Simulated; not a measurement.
# Run report: C, geometry relaxation

System: C (Pm-3m, 1 atom in the cell).
Method: DFT, PBE, all-electron LAPW, scalar-relativistic, no spin polarisation.

It belongs to a series of runs on one base structure; here: sc relaxed under pressure, LAPW. Figures and captions count atoms from 1; the log counts them from 0 in places.

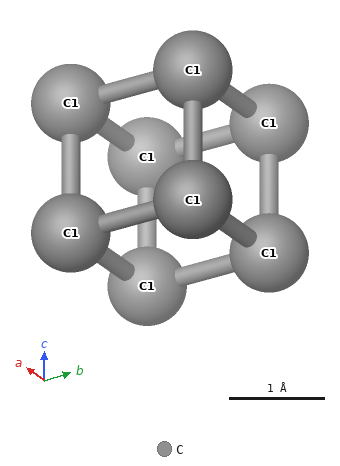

*The input geometry (ball-and-stick view of the cell of the calculation, seen at an oblique angle; atoms are numbered from 1 in the order of the input).*

Input file:
```yaml
crystal:
  lattice:
    - [1.5157193181, 0.0, 0.0]
    - [0.0, 1.5157193181, 0.0]
    - [0.0, 0.0, 1.5157193181]
  atoms:
    - { symbol: C, position: [0.0, 0.0, 0.0] }
kpoints:
  mp_grid: { grid: [25, 25, 25] }
scf:
  occupations: { method: fermi_dirac, width: 0.05 }
hamiltonian:
  xc: pbe
  pseudopotentials: { kind: all_electron, lapw: { basis_error: 0.0005 } }
output:
  forces: true
  stress: true
  eigenvalues: true
relax:
  f_tol: 0.005
  max_steps: 12
  cell: { p_target: 380.0, stress_tol: 0.19 }
```

Launch command:
```bash
dft run input.yaml --threads 1 --pin off --max-ram 3584MiB --backend cpu --events-out ev --progress --plain --runs-dir out
```

Output:
```
The last accepted step is kept in [file] (removed where the run ends without a failure and the disk answers)
LAPW: plane waves up to 11.908 Å⁻¹, error target 5.0e-4 eV per atom; small_component_spin mean_spin; C in spheres of 0.735 Å, 6 of its electrons in bands, Dirac shells [] (how accurate: hamiltonian.pseudopotentials.lapw.basis_error, Limitations)
Engine: dft, x86_64-unknown-linux-gnu
Pseudopotentials: kind: all_electron
Pseudopotential: C, LAPW, valence charge 6, lapw/all_electron/scalar/gaussian/C, Koelling and Harmon's equation, gaussian nucleus
Functional definition: PBE
  parameter kappa = 0.804
  parameter beta = 0.06672455060314922
  exchange = pbe_x(kappa = kappa, mu = beta*pi^2/3)
  correlation = pbe_c(beta = beta)
Crystal: 1 atoms, lattice volume = 3.482 Å³
Basis set: ecut = 540.2633636439962 eV, 93 PW (Γ), exchange–correlation at level 2
Bands: 7, of which v1, the nominal top of the filled ones, is band 3 counted from 1 (2 counted from 0)
Symmetry: 48 space group operations
Space group: Pm-3m (ITA 221), of the structure as read, at distance tolerance 1.5e-5 Å
k-points: 455 of 15625
Non-local potential: C, projectors of the file, none
Initial density: superposition of atomic densities (chi_scale 0.1, normalization cell)
Initial wavefunctions: plane waves of lowest kinetic energy (no species holds an atomic orbital)
Functional: x = pbe(κ = 0.804, μ = 0.2195149727645171), c = pbe(β = 0.06672455060314922)
iter 1 solved again at ethr=4.86e-3 eV; its pass at ethr=1.00e-1 eV (dr2=2.91e-1 eV) is discarded
SCF iter   1: F=—  HF=-1032.528381 eV  |F-HF|=—  |Δ(HF+E_count)|=         —  Δρ=1.35e-1  dr2=2.91e-1  ethr=4.86e-3  ⟨swp⟩=2.1  Hψ=24772  notcnv=0
preconditioner: auto → none  [metal: Δε(μ)=0.042 eV  Ē_g=35.188 eV  σ=0.050 eV  W_gap=0.20  n_scr=0 (ndim 8)  ℏωp=39.8 eV  f_vac=0.000  D(μ)=0.15/eV (n_scr^D=0)]
SCF iter   2: F=—  HF=-1032.413378 eV  |F-HF|=—  |Δ(HF+E_count)|=   1.15e-1  Δρ=6.00e-2  dr2=5.65e-2  ethr=4.86e-3  ⟨swp⟩=2.0  Hψ=10131  notcnv=0
iter 3 solved again at ethr=2.10e-6 eV; its pass at ethr=9.41e-4 eV (dr2=1.26e-4 eV) is discarded
SCF iter   3: F=—  HF=-1032.395561 eV  |F-HF|=—  |Δ(HF+E_count)|=   1.78e-2  Δρ=3.28e-3  dr2=1.26e-4  ethr=2.10e-6  ⟨swp⟩=2.1  Hψ=16922  notcnv=0
SCF iter   4: F=—  HF=-1032.395635 eV  |F-HF|=—  |Δ(HF+E_count)|=   7.39e-5  Δρ=1.95e-4  dr2=4.21e-7  ethr=2.09e-6  ⟨swp⟩=2.0  Hψ=8297  notcnv=0
SCF iter   5: F=-1032.395634 eV  HF=-1032.395634 eV  |F-HF|=1.10e-9  |Δ(HF+E_count)|=   2.09e-7  Δρ=1.29e-5  dr2=1.25e-9  ethr=7.02e-9  ⟨swp⟩=2.8  Hψ=9014  notcnv=0
SCF 1 converged in 5 iterations: F = -1032.395634 eV  dr2 = 1.25e-9
relax step   1: F+E_penalty+E_count = -1032.39563431 eV  Δ(F+E_penalty+E_count) = +0.000e0 eV  max|allowed force component| = 0.000e0 eV/Å  Δτ_max = 0.0000 Å  P = +380.805 GPa  Ω = 3.482 Å³  (5 SCF iters, accepted)
Crystal: 1 atoms, lattice volume = 3.483 Å³
Basis set: ecut = 540.13623214244 eV, 93 PW (Γ), exchange–correlation at level 2
Initial density: handed on by an earlier stage of this run
Initial wavefunctions: those handed on with the density
iter 1 solved again at ethr=4.10e-10 eV; its pass at ethr=1.00e-1 eV (dr2=2.46e-8 eV) is discarded
SCF iter   1: F=—  HF=-1032.398555 eV  |F-HF|=—  |Δ(HF+E_count)|=         —  Δρ=4.82e-5  dr2=3.53e-8  ethr=4.10e-10  ⟨swp⟩=4.9  Hψ=20241  notcnv=0
preconditioner: auto → none  [metal: Δε(μ)=0.106 eV  Ē_g=35.233 eV  σ=0.050 eV  W_gap=0.41  n_scr=0 (ndim 8)  ℏωp=39.8 eV  f_vac=0.000  D(μ)=0.15/eV (n_scr^D=0)]
SCF iter   2: F=-1032.398554 eV  HF=-1032.398555 eV  |F-HF|=3.68e-9  |Δ(HF+E_count)|=   1.41e-8  Δρ=2.12e-5  dr2=6.83e-9  ethr=4.10e-10  ⟨swp⟩=2.0  Hψ=8297  notcnv=0
SCF 2 converged in 2 iterations: F = -1032.398554 eV  dr2 = 6.83e-9
relax step   2: F+E_penalty+E_count = -1032.39855450 eV  Δ(F+E_penalty+E_count) = -2.920e-3 eV  max|allowed force component| = 0.000e0 eV/Å  Δτ_max = 0.0000 Å  P = +380.276 GPa  Ω = 3.483 Å³  (2 SCF iters, accepted)
Crystal: 1 atoms, lattice volume = 3.484 Å³
Basis set: ecut = 540.0700643675924 eV, 93 PW (Γ), exchange–correlation at level 2
iter 1 solved again at ethr=4.21e-10 eV; its pass at ethr=1.00e-1 eV (dr2=2.53e-8 eV) is discarded
SCF iter   1: F=—  HF=-1032.400073 eV  |F-HF|=—  |Δ(HF+E_count)|=         —  Δρ=4.24e-5  dr2=2.86e-8  ethr=4.21e-10  ⟨swp⟩=4.4  Hψ=19176  notcnv=0
preconditioner: auto → none  [metal: Δε(μ)=0.106 eV  Ē_g=35.229 eV  σ=0.050 eV  W_gap=0.40  n_scr=0 (ndim 8)  ℏωp=39.8 eV  f_vac=0.000  D(μ)=0.15/eV (n_scr^D=0)]
SCF iter   2: F=-1032.400073 eV  HF=-1032.400073 eV  |F-HF|=2.51e-9  |Δ(HF+E_count)|=   9.75e-9  Δρ=1.88e-5  dr2=5.66e-9  ethr=4.21e-10  ⟨swp⟩=2.0  Hψ=8297  notcnv=0
SCF 3 converged in 2 iterations: F = -1032.400073 eV  dr2 = 5.66e-9
relax step   3: F+E_penalty+E_count = -1032.40007343 eV  Δ(F+E_penalty+E_count) = -1.519e-3 eV  max|allowed force component| = 0.000e0 eV/Å  Δτ_max = 0.0000 Å  P = +379.999 GPa  Ω = 3.484 Å³  (2 SCF iters, accepted)
iter 1 solved again at ethr=9.43e-11 eV; its pass at ethr=1.00e-1 eV (dr2=5.66e-9 eV) is discarded
SCF iter   1: F=—  HF=-1032.400073 eV  |F-HF|=—  |Δ(HF+E_count)|=         —  Δρ=1.88e-5  dr2=5.66e-9  ethr=9.43e-11  ⟨swp⟩=2.0  Hψ=15475  notcnv=0
SCF iter   2: F=-1032.400073 eV  HF=-1032.400073 eV  |F-HF|=4.54e-10  |Δ(HF+E_count)|=   1.11e-9  Δρ=8.43e-6  dr2=1.15e-9  ethr=9.43e-11  ⟨swp⟩=2.0  Hψ=8297  notcnv=0
SCF 4 converged in 2 iterations: F = -1032.400073 eV  dr2 = 1.15e-9
relax step   4: F+E_penalty+E_count = -1032.40007343 eV  Δ(F+E_penalty+E_count) = -8.342e-10 eV  max|allowed force component| = 0.000e0 eV/Å  Δτ_max = 0.0000 Å  P = +379.997 GPa  Ω = 3.484 Å³  stress off target by 2.69e-3 GPa  SCF on the basis re-selected at this cell (its energy is not comparable with the rows above)  (2 SCF iters)
```

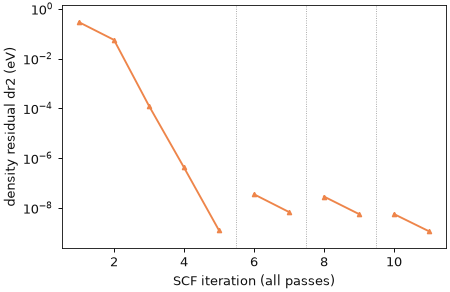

*Convergence of the self-consistent field: density residual dr2 against the SCF iteration. The dotted lines part the SCF passes of the relaxation: geometry steps, rejected trials and re-solves on a re-selected basis.*

The passes take 5, 2, 2 and 2 iterations.

```
basis re-selected at this cell: Δ(F+E_penalty+E_count) = -8.342e-10 eV, ΔP = -0.001 GPa vs the last step (what re-selecting the basis moved, after the strain that the cell walked since its last selection, with what the two solves' SCF thresholds leave and, on support functions, any second-order correction that the steps lacked; it is no measure of the basis error at this ecutwfc). This SCF's stress stands 2.69e-3 GPa from its target on what of the cell is left free (relax.cell.stress_tol is 1.90e-1 GPa) and its largest allowed force component is 0.00e0 eV/Å (relax.f_tol is 5.00e-3 eV/Å): within both
SCF converged after 2 iterations
Free energy (F): -1032.400073 eV
Harris-Foulkes:  -1032.400073 eV  (|F-HF|=4.54e-10)
Internal energy: -1032.398834 eV  (E = F + TS)
E sigma→0 (E₀):  -1032.399454 eV
Entropy (-TS):   -0.001240 eV (-1.240 meV/atom)
Fermi energy:    26.748496 eV
--- Per-component energies (eV) ---
  E_band       = -428.970477
  E_kinetic    = 1053.006728
  E_xc         = -152.080524
  E_electrostatic = -1933.325038  (all electrons and nuclei)
  E_smearing   = -0.001240  (= −TS)
  E_closure    = 0.000000  (closes the sum)
  E_atoms      = -1027.632824  (free atoms, spherical and without spin; not in F)
  Σ components = -1032.400073   (vs F -1032.400073, Δ=0.00e0)
  Basis errors (estimates in eV, not in F): energy 2.9e-4 per atom: plane waves 2.8e-4 (1.7e-4 summed), levels above the bands 6.2e-184, relativity 6.2e-9, radial functions 9.7e-6, core shells 0.0e0; eigenvalues (radial functions only) 2.4e-5; not estimated: angular momenta, meshes, grids; target (lapw.basis_error) 5.0e-4; muffin-tin radii C 0.735 Å
--- Forces (eV/Å), atoms counted from 1 ---
  atom   1  C     -0.00000000     0.00000000    -0.00000000
  max |Σ_I F_I| component: 2.30e-31 eV/Å
--- Stress (GPa, compression-positive) ---
      379.997305      -0.000000      -0.000000
       -0.000000     379.997305       0.000000
       -0.000000       0.000000     379.997305
  P = ⅓ Tr σ = 379.9973 GPa (3799.973 kbar)
--- Band table (eV; the first three rows and the last of 455) ---
  k-point 0: bands = ["-241.6021", "-4.4592", "39.8148", "39.8148", "39.8148", "56.9118", "56.9118"]
  k-point 1: bands = ["-241.6020", "-4.3768", "38.9643", "39.8834", "39.8834", "57.0097", "57.8671"]
  k-point 2: bands = ["-241.6016", "-4.1298", "36.8360", "40.0876", "40.0876", "57.3030", "60.2926"]
  k-point 454: bands = ["-241.5789", "24.0543", "24.3326", "24.3326", "45.1233", "45.5585", "45.5585"]
--- Relaxed structure (3 steps of the walk, 3 accepted, 1 SCFs on fresh bases) ---
  F+E_penalty+E_count = -1032.40007343 eV   max|allowed force component| = 0.000e0 eV/Å   (the final SCF, on the basis selected at the relaxed cell)
  cell:  # Å, volume = 3.4841 Å³
    - [1.5159905433125003, 1.034435028723613e-36, 1.0030885127016853e-36]
    - [1.034435028723613e-36, 1.5159905433125003, 2.5077212817542132e-37]
    - [1.0030885127016853e-36, 2.5077212817542132e-37, 1.5159905433125003]
  atoms:
    - { symbol: C, position: [0.0, 0.0, 0.0] }
```

Trajectory as extended XYZ (Å, eV, eV/Å), 4 frames, from step=1 to step=4:
```
1
Lattice="1.5157 0.0000 0.0000 0.0000 1.5157 0.0000 0.0000 0.0000 1.5157" Properties=species:S:1:pos:R:3:forces:R:3 step=1 energy=-1032.39563 pressure_GPa=380.81
C     0.0000    0.0000    0.0000    0.0000   0.0000   0.0000
1
Lattice="1.5159 0.0000 0.0000 0.0000 1.5159 0.0000 0.0000 0.0000 1.5159" Properties=species:S:1:pos:R:3:forces:R:3 step=2 energy=-1032.39855 pressure_GPa=380.28
C     0.0000    0.0000    0.0000    0.0000   0.0000   0.0000
1
Lattice="1.5160 0.0000 0.0000 0.0000 1.5160 0.0000 0.0000 0.0000 1.5160" Properties=species:S:1:pos:R:3:forces:R:3 step=3 energy=-1032.40007 pressure_GPa=380.00
C     0.0000    0.0000    0.0000    0.0000   0.0000   0.0000
1
Lattice="1.5160 0.0000 0.0000 0.0000 1.5160 0.0000 0.0000 0.0000 1.5160" Properties=species:S:1:pos:R:3:forces:R:3 step=4 energy=-1032.40007 pressure_GPa=380.00
C     0.0000    0.0000    0.0000    0.0000   0.0000   0.0000
```

Summary:

```json
{"quantity": "outcome", "value": "converged"}
{"quantity": "space group (tolerance 0.01 Å)", "value": "Pm-3m (221)"}
{"quantity": "electrons in bands", "value": "6"}
{"quantity": "free energy", "value": "−1032.4001 eV"}
{"quantity": "Fermi energy", "value": "26.748 eV"}
{"quantity": "pressure", "value": "380.00 GPa"}
{"quantity": "final volume", "value": "3.48 Å³"}
{"quantity": "largest force (length of the vector) at the end", "value": "under 0.001 eV/Å"}
{"quantity": "final cell", "value": "a = 1.516 Å, b = 1.516 Å, c = 1.516 Å, α = 90.00°, β = 90.00°, γ = 90.00°"}
{"quantity": "hardware", "value": "1 thread of Intel Xeon @ 2.50GHz (Skylake/Cascade Lake), 192 GiB of memory available, shared host"}
{"quantity": "wall time", "value": "46 s"}
{"quantity": "peak memory", "value": "0.4 GiB"}
```

The cell was relaxed to the target pressure of the input; what is minimised is then the enthalpy E + pV.
